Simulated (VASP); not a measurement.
BN: single-point calculation (part 2 of 2)

Continued. System: BN (P1, 2 atoms in the cell). Method: DFT, PBE, plane waves, PAW (VASP 6.6.1); cutoff 520 eV, 10×10×10 k-mesh, Fermi–Dirac smearing of 0.02 eV. The structure was built on a prototype by a generator. It belongs to a series of runs on one base structure; here: strained and displaced.

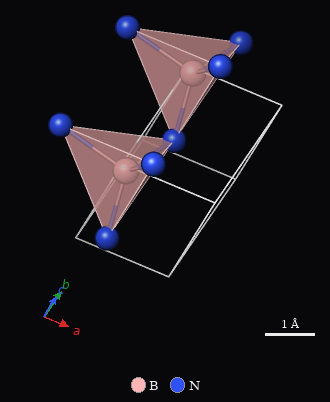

Figure 1. The structure (polyhedral view of the reduced cell, seen at an oblique angle; polyhedra are completed across the faces of the cell).

Parts of OUTCAR, continued
```
  -0.40000000  0.50000000  0.30000000       0.002
  -0.30000000  0.50000000  0.30000000       0.002
  -0.20000000  0.50000000  0.30000000       0.002
  -0.10000000  0.50000000  0.30000000       0.002
  -0.00000000 -0.40000000  0.30000000       0.002
   0.10000000 -0.40000000  0.30000000       0.002
   0.20000000 -0.40000000  0.30000000       0.002
   0.30000000 -0.40000000  0.30000000       0.002
   0.40000000 -0.40000000  0.30000000       0.002
   0.50000000 -0.40000000  0.30000000       0.002
  -0.40000000 -0.40000000  0.30000000       0.002
  -0.30000000 -0.40000000  0.30000000       0.002
  -0.20000000 -0.40000000  0.30000000       0.002
  -0.10000000 -0.40000000  0.30000000       0.002
  -0.00000000 -0.30000000  0.30000000       0.002
   0.10000000 -0.30000000  0.30000000       0.002
   0.20000000 -0.30000000  0.30000000       0.002
   0.30000000 -0.30000000  0.30000000       0.002
   0.40000000 -0.30000000  0.30000000       0.002
   0.50000000 -0.30000000  0.30000000       0.002
  -0.40000000 -0.30000000  0.30000000       0.002
  -0.30000000 -0.30000000  0.30000000       0.002
  -0.20000000 -0.30000000  0.30000000       0.002
  -0.10000000 -0.30000000  0.30000000       0.002
  -0.00000000 -0.20000000  0.30000000       0.002
   0.10000000 -0.20000000  0.30000000       0.002
   0.20000000 -0.20000000  0.30000000       0.002
   0.30000000 -0.20000000  0.30000000       0.002
   0.40000000 -0.20000000  0.30000000       0.002
   0.50000000 -0.20000000  0.30000000       0.002
  -0.40000000 -0.20000000  0.30000000       0.002
  -0.30000000 -0.20000000  0.30000000       0.002
  -0.20000000 -0.20000000  0.30000000       0.002
  -0.10000000 -0.20000000  0.30000000       0.002
  -0.00000000 -0.10000000  0.30000000       0.002
   0.10000000 -0.10000000  0.30000000       0.002
   0.20000000 -0.10000000  0.30000000       0.002
   0.30000000 -0.10000000  0.30000000       0.002
   0.40000000 -0.10000000  0.30000000       0.002
   0.50000000 -0.10000000  0.30000000       0.002
  -0.40000000 -0.10000000  0.30000000       0.002
  -0.30000000 -0.10000000  0.30000000       0.002
  -0.20000000 -0.10000000  0.30000000       0.002
  -0.10000000 -0.10000000  0.30000000       0.002
  -0.00000000  0.00000000  0.40000000       0.002
   0.10000000  0.00000000  0.40000000       0.002
   0.20000000  0.00000000  0.40000000       0.002
   0.30000000  0.00000000  0.40000000       0.002
   0.40000000 -0.00000000  0.40000000       0.002
   0.50000000  0.00000000  0.40000000       0.002
  -0.40000000  0.00000000  0.40000000       0.002
  -0.30000000  0.00000000  0.40000000       0.002
  -0.20000000  0.00000000  0.40000000       0.002
  -0.10000000  0.00000000  0.40000000       0.002
  -0.00000000  0.10000000  0.40000000       0.002
   0.10000000  0.10000000  0.40000000       0.002
   0.20000000  0.10000000  0.40000000       0.002
   0.30000000  0.10000000  0.40000000       0.002
   0.40000000  0.10000000  0.40000000       0.002
   0.50000000  0.10000000  0.40000000       0.002
  -0.40000000  0.10000000  0.40000000       0.002
  -0.30000000  0.10000000  0.40000000       0.002
  -0.20000000  0.10000000  0.40000000       0.002
  -0.10000000  0.10000000  0.40000000       0.002
  -0.00000000  0.20000000  0.40000000       0.002
   0.10000000  0.20000000  0.40000000       0.002
   0.20000000  0.20000000  0.40000000       0.002
   0.30000000  0.20000000  0.40000000       0.002
   0.40000000  0.20000000  0.40000000       0.002
   0.50000000  0.20000000  0.40000000       0.002
  -0.40000000  0.20000000  0.40000000       0.002
  -0.30000000  0.20000000  0.40000000       0.002
  -0.20000000  0.20000000  0.40000000       0.002
  -0.10000000  0.20000000  0.40000000       0.002
  -0.00000000  0.30000000  0.40000000       0.002
   0.10000000  0.30000000  0.40000000       0.002
   0.20000000  0.30000000  0.40000000       0.002
   0.30000000  0.30000000  0.40000000       0.002
   0.40000000  0.30000000  0.40000000       0.002
   0.50000000  0.30000000  0.40000000       0.002
  -0.40000000  0.30000000  0.40000000       0.002
  -0.30000000  0.30000000  0.40000000       0.002
  -0.20000000  0.30000000  0.40000000       0.002
  -0.10000000  0.30000000  0.40000000       0.002
   0.00000000  0.40000000  0.40000000       0.002
   0.10000000  0.40000000  0.40000000       0.002
   0.20000000  0.40000000  0.40000000       0.002
   0.30000000  0.40000000  0.40000000       0.002
   0.40000000  0.40000000  0.40000000       0.002
   0.50000000  0.40000000  0.40000000       0.002
  -0.40000000  0.40000000  0.40000000       0.002
  -0.30000000  0.40000000  0.40000000       0.002
  -0.20000000  0.40000000  0.40000000       0.002
  -0.10000000  0.40000000  0.40000000       0.002
  -0.00000000  0.50000000  0.40000000       0.002
   0.10000000  0.50000000  0.40000000       0.002
   0.20000000  0.50000000  0.40000000       0.002
   0.30000000  0.50000000  0.40000000       0.002
   0.40000000  0.50000000  0.40000000       0.002
   0.50000000  0.50000000  0.40000000       0.002
  -0.40000000  0.50000000  0.40000000       0.002
  -0.30000000  0.50000000  0.40000000       0.002
  -0.20000000  0.50000000  0.40000000       0.002
  -0.10000000  0.50000000  0.40000000       0.002
  -0.00000000 -0.40000000  0.40000000       0.002
   0.10000000 -0.40000000  0.40000000       0.002
   0.20000000 -0.40000000  0.40000000       0.002
   0.30000000 -0.40000000  0.40000000       0.002
   0.40000000 -0.40000000  0.40000000       0.002
   0.50000000 -0.40000000  0.40000000       0.002
  -0.40000000 -0.40000000  0.40000000       0.002
  -0.30000000 -0.40000000  0.40000000       0.002
  -0.20000000 -0.40000000  0.40000000       0.002
  -0.10000000 -0.40000000  0.40000000       0.002
   0.00000000 -0.30000000  0.40000000       0.002
   0.10000000 -0.30000000  0.40000000       0.002
   0.20000000 -0.30000000  0.40000000       0.002
   0.30000000 -0.30000000  0.40000000       0.002
   0.40000000 -0.30000000  0.40000000       0.002
   0.50000000 -0.30000000  0.40000000       0.002
  -0.40000000 -0.30000000  0.40000000       0.002
  -0.30000000 -0.30000000  0.40000000       0.002
  -0.20000000 -0.30000000  0.40000000       0.002
  -0.10000000 -0.30000000  0.40000000       0.002
  -0.00000000 -0.20000000  0.40000000       0.002
   0.10000000 -0.20000000  0.40000000       0.002
   0.20000000 -0.20000000  0.40000000       0.002
   0.30000000 -0.20000000  0.40000000       0.002
   0.40000000 -0.20000000  0.40000000       0.002
   0.50000000 -0.20000000  0.40000000       0.002
  -0.40000000 -0.20000000  0.40000000       0.002
  -0.30000000 -0.20000000  0.40000000       0.002
  -0.20000000 -0.20000000  0.40000000       0.002
  -0.10000000 -0.20000000  0.40000000       0.002
  -0.00000000 -0.10000000  0.40000000       0.002
   0.10000000 -0.10000000  0.40000000       0.002
   0.20000000 -0.10000000  0.40000000       0.002
   0.30000000 -0.10000000  0.40000000       0.002
   0.40000000 -0.10000000  0.40000000       0.002
   0.50000000 -0.10000000  0.40000000       0.002
  -0.40000000 -0.10000000  0.40000000       0.002
  -0.30000000 -0.10000000  0.40000000       0.002
  -0.20000000 -0.10000000  0.40000000       0.002
  -0.10000000 -0.10000000  0.40000000       0.002
  -0.00000000  0.00000000  0.50000000       0.001
   0.10000000  0.00000000  0.50000000       0.002
   0.20000000  0.00000000  0.50000000       0.002
   0.30000000  0.00000000  0.50000000       0.002
   0.40000000  0.00000000  0.50000000       0.002
   0.50000000  0.00000000  0.50000000       0.001
  -0.00000000  0.10000000  0.50000000       0.002
   0.10000000  0.10000000  0.50000000       0.002
   0.20000000  0.10000000  0.50000000       0.002
   0.30000000  0.10000000  0.50000000       0.002
   0.40000000  0.10000000  0.50000000       0.002
   0.50000000  0.10000000  0.50000000       0.002
  -0.40000000  0.10000000  0.50000000       0.002
  -0.30000000  0.10000000  0.50000000       0.002
  -0.20000000  0.10000000  0.50000000       0.002
  -0.10000000  0.10000000  0.50000000       0.002
   0.00000000  0.20000000  0.50000000       0.002
   0.10000000  0.20000000  0.50000000       0.002
   0.20000000  0.20000000  0.50000000       0.002
   0.30000000  0.20000000  0.50000000       0.002
   0.40000000  0.20000000  0.50000000       0.002
   0.50000000  0.20000000  0.50000000       0.002
  -0.40000000  0.20000000  0.50000000       0.002
  -0.30000000  0.20000000  0.50000000       0.002
  -0.20000000  0.20000000  0.50000000       0.002
  -0.10000000  0.20000000  0.50000000       0.002
  -0.00000000  0.30000000  0.50000000       0.002
   0.10000000  0.30000000  0.50000000       0.002
   0.20000000  0.30000000  0.50000000       0.002
   0.30000000  0.30000000  0.50000000       0.002
   0.40000000  0.30000000  0.50000000       0.002
   0.50000000  0.30000000  0.50000000       0.002
  -0.40000000  0.30000000  0.50000000       0.002
  -0.30000000  0.30000000  0.50000000       0.002
  -0.20000000  0.30000000  0.50000000       0.002
  -0.10000000  0.30000000  0.50000000       0.002
   0.00000000  0.40000000  0.50000000       0.002
   0.10000000  0.40000000  0.50000000       0.002
   0.20000000  0.40000000  0.50000000       0.002
   0.30000000  0.40000000  0.50000000       0.002
   0.40000000  0.40000000  0.50000000       0.002
   0.50000000  0.40000000  0.50000000       0.002
  -0.40000000  0.40000000  0.50000000       0.002
  -0.30000000  0.40000000  0.50000000       0.002
  -0.20000000  0.40000000  0.50000000       0.002
  -0.10000000  0.40000000  0.50000000       0.002
  -0.00000000  0.50000000  0.50000000       0.001
   0.10000000  0.50000000  0.50000000       0.002
   0.20000000  0.50000000  0.50000000       0.002
   0.30000000  0.50000000  0.50000000       0.002
   0.40000000  0.50000000  0.50000000       0.002
   0.50000000  0.50000000  0.50000000       0.001

 E-fermi :   8.7473

 k-point     1 :       0.0000    0.0000    0.0000
  band No.  band energies     occupation
      1     -12.8361      2.00000
      2       6.4606      2.00000
      3       7.5732      2.00000
      4       8.2133      2.00000
      5      15.6401      0.00000
      6      16.0310      0.00000
      7      17.4023      0.00000
      8      18.0610      0.00000
      9      32.2213      0.00000
     10      34.5303      0.00000
     11      34.6722      0.00000

 k-point     2 :       0.1000   -0.0000   -0.0000
  band No.  band energies     occupation
      1     -12.5939      2.00000
      2       6.2054      2.00000
      3       6.3474      2.00000
      4       7.8946      2.00000
      5      15.8460      0.00000
      6      16.6589      0.00000
      7      17.8093      0.00000
      8      18.6408      0.00000
      9      31.7309      0.00000
     10      32.5302      0.00000
     11      33.2447      0.00000

 k-point     3 :       0.2000   -0.0000   -0.0000
  band No.  band energies     occupation
      1     -11.8813      2.00000
      2       3.5399      2.00000
      3       5.6935      2.00000
      4       7.3847      2.00000
      5      16.2857      0.00000
      6      17.3659      0.00000
      7      18.6881      0.00000
      8      20.1181      0.00000
      9      30.7868      0.00000
     10      31.1899      0.00000
     11      32.2549      0.00000

 k-point     4 :       0.3000   -0.0000   -0.0000
  band No.  band energies     occupation
      1     -10.7568      2.00000
      2       0.5442      2.00000
      3       5.1277      2.00000
      4       6.8939      2.00000
      5      16.5999      0.00000
      6      17.7422      0.00000
      7      19.3640      0.00000
      8      21.4785      0.00000
      9      30.5948      0.00000
     10      31.2915      0.00000
     11      32.5997      0.00000

 k-point     5 :       0.4000   -0.0000   -0.0000
  band No.  band energies     occupation
      1      -9.4230      2.00000
      2      -2.0164      2.00000
      3       4.7285      2.00000
      4       6.5619      2.00000
      5      16.6934      0.00000
      6      17.8791      0.00000
      7      19.5750      0.00000
      8      22.2954      0.00000
      9      30.8332      0.00000
     10      32.8347      0.00000
     11      34.0493      0.00000

 [... the levels of 498 k-points are left out ...]

 k-point   504 :       0.5000    0.5000    0.5000
  band No.  band energies     occupation
      1      -8.6310      2.00000
      2      -3.0829      2.00000
      3       4.7076      2.00000
      4       6.0842      2.00000
      5      17.0636      0.00000
      6      17.8300      0.00000
      7      18.9260      0.00000
      8      22.2741      0.00000
      9      31.3868      0.00000
     10      33.9565      0.00000
     11      34.9219      0.00000

  Total        1.1398296      0.7641727      0.0908735      0.1370173     -0.6164687      0.0129595
  in kB      155.4926589    104.2465003     12.3967386     18.6915467    -84.0970909      1.7679008
  external PRESSURE =      90.7119660 kB  Pullay stress =       0.0000000 kB

 POSITION                                       TOTAL-FORCE (eV/Angst)
 -----------------------------------------------------------------------------------
      3.42645      1.78222      1.75376         2.323194      0.363887      0.235730
      0.85006      0.89982      0.85193        -2.323194     -0.363887     -0.235730
 -----------------------------------------------------------------------------------
    total drift:                               -0.000007      0.000025     -0.000050

  FREE ENERGIE OF THE ION-ELECTRON SYSTEM (eV)
  ---------------------------------------------------
  free  energy   TOTEN  =       -17.3157748980 eV

  energy  without entropy=      -17.3157748980  energy(sigma->0) =      -17.31577490
```

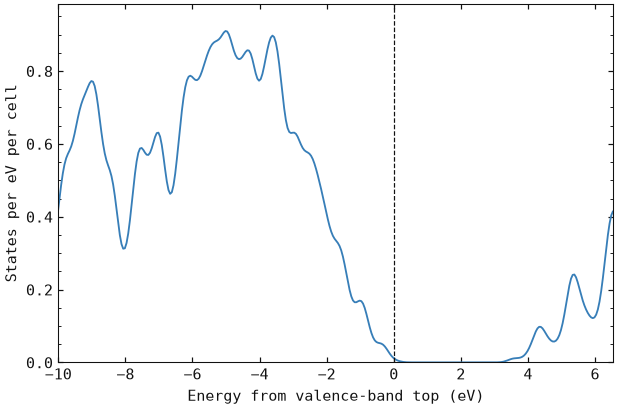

Figure 2. Density of states (the curve is built from the levels of the k mesh with Gaussians 0.4 eV wide, which also blur the band edges), with energies from the valence-band top. There is a gap of 3.55 eV on the k-point mesh. Small ripples come from the finite k-point mesh.

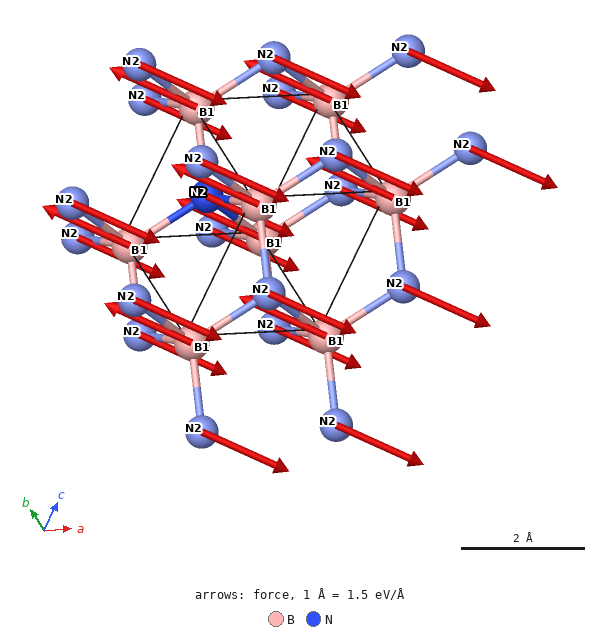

Figure 3. Forces on the atoms as red arrows (ball-and-stick view of the reduced cell, seen at an oblique angle; neighbours outside the cell are drawn fainter; atoms are numbered from 1 in the order of the input). The largest act on B1 (2.36 eV/Å); N2 (2.36 eV/Å). The geometry is not a stationary point of this energy.

This output came from the following input.

INCAR
```
ENCUT = 520.000000
SIGMA = 0.020000
EDIFF = 1.00e-07
GGA = PE
PREC = Accurate
IBRION = -1
ISIF = 2
ISMEAR = -1
NBANDS = 11
NELM = 120
NSW = 0
LASPH = .TRUE.
LCHARG = .TRUE.
LELF = .TRUE.
LWAVE = .FALSE.
LREAL = .FALSE.
```

KPOINTS
```
KPOINTS created by Atomic Simulation Environment
0
Gamma
10 10 10
0 0 0
```

POSCAR
```
B  N
 1.0000000000000000
    -0.0010000000000000    1.8137000000000001    1.8401000000000001
     1.7824000000000000    0.0096000000000000    1.8293999999999999
     1.7800000000000000    1.8006000000000000    0.0120000000000000
 B   N
   1   1
Cartesian
  3.4264488399999999  1.7822150399999999  1.7537624999999999
  0.8500628400000000  0.8998225400000001  0.8519287400000000
```

Run as:
```bash
mpirun -np 1 vasp_std
```

Summary

- outcome: converged
- space group (tolerance 0.01 Å): P1 (1)
- electrons treated: 8
- free energy: −17.3158 eV
- Fermi energy: 8.747 eV
- band gap: 3.55 eV
- pressure: 9.07 GPa
- largest force (length of the vector): 2.363 eV/Å
- hardware: 1 CPU thread, shared host
- wall time: 80 s
- peak memory: 0.17 GiB

Hardware: one MPI rank of Intel Xeon Platinum 8488C. The machine was shared with other jobs.
